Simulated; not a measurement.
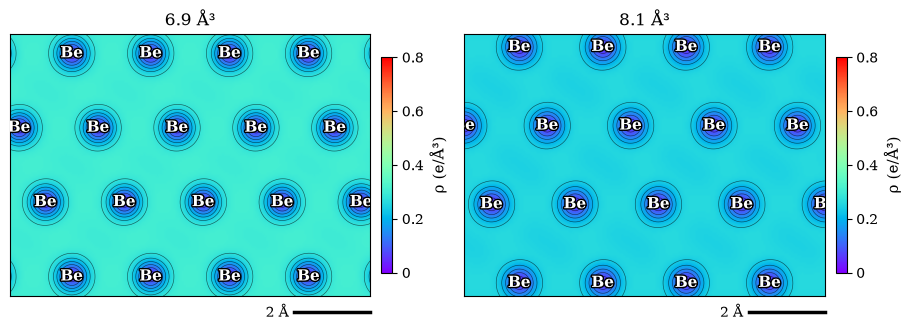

Be. The valence charge density (pseudo) of cells scaled evenly to different volumes (given per atom above each panel), on the (010) plane of each (indices in the axes of the cell below), at one length scale and on one colour scale.

A generated structure, not necessarily the stable one.

The calculation used an electronic-structure code, DFT, r2SCAN, plane waves (500 eV) with PAW, scalar-relativistic.

Core electrons are frozen (PAW), and the valence fields are smoothed inside the atomic spheres.

The largest cell:

```
CELL_PARAMETERS angstrom
-1.26732 1.26732 1.26732
1.26732 -1.26732 1.26732
1.26732 1.26732 -1.26732
ATOMIC_POSITIONS crystal
Be 0.00000 0.00000 0.00000
```

| volume (Å³/atom) | Be–Be contact in the plane (Å) | ρ at its midpoint (e/Å³) | pressure (GPa) | 
| --- | --- | --- | --- |
| 6.89 | 2.076 | 0.309 | 19.5 | 
| 7.20 | 2.107 | ? | ? | 
| 8.14 | 2.195 | 0.261 | −4.7 | 

Question: Estimate the missing row, and compare with the calculation.

Answer: Over the known rows ln ρ falls by 1.42 per Å of Be–Be distance (the line through the two), which gives 0.296 e/Å³ at 2.107 Å; the calculation gives 0.295 e/Å³. For the pressure, a straight line in volume between the neighbouring rows gives 13.5 GPa; the calculation gives 11.8, lower because pressure rises ever faster on compression.

Timing: 3 timed runs behind this (r2SCAN equation of state) needed 3.5 to 4.2 s of wall time each, on one thread of Intel Xeon Platinum 8259CL (Skylake/Cascade Lake). Launch command: `dft run input.yaml --threads 1 --pin off --max-ram 3584MiB --backend cpu --events-out ev --progress --plain --runs-dir out`. The hosts were shared, and the program was a development build.
